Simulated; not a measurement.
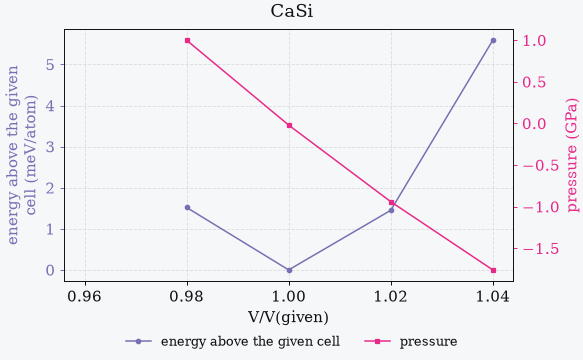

The figure shows the energy above the given cell and pressure against V/V(given) for CaSi, space group Cmcm (No. 63) (cell built by us, not taken from a database).

Cell as given: a = 5.887 Å, b = 5.887 Å, c = 3.956 Å, α = 90.00°, β = 90.00°, γ = 134.24°; 4 atoms.

How it was computed, with an electronic-structure code: plane-wave density functional theory, PAW datasets, Gaussian smearing 0.05 eV: equation of state, the given zero-pressure cell scaled in volume with shape and atoms relaxed (as far as symmetry leaves them free). Level: RPBE, no spin polarisation. The state reached is without moments.

exact exchange fraction 0; fraction rule fixed; exchange screening 0 1/Å; wave cutoff 420 eV; k mesh 6×6×6.

V(given) is 24.55 Å³/atom.

The point at V/V(given) 0.96 is left out of the plot. What does the calculation give there?

```tsv
V/V(given)	energy above the given cell (meV/atom)	pressure (GPa)
0.96	6.32	2.13
```

Timing: 5 of the runs behind this (RPBE fixed-volume relaxation; inputs of 4 atoms) needed 4.4 to 5.8 s of wall time each (median 5.5 s), on 4 threads of Arm Neoverse V2. The hosts were shared with other jobs. The program was a development build.
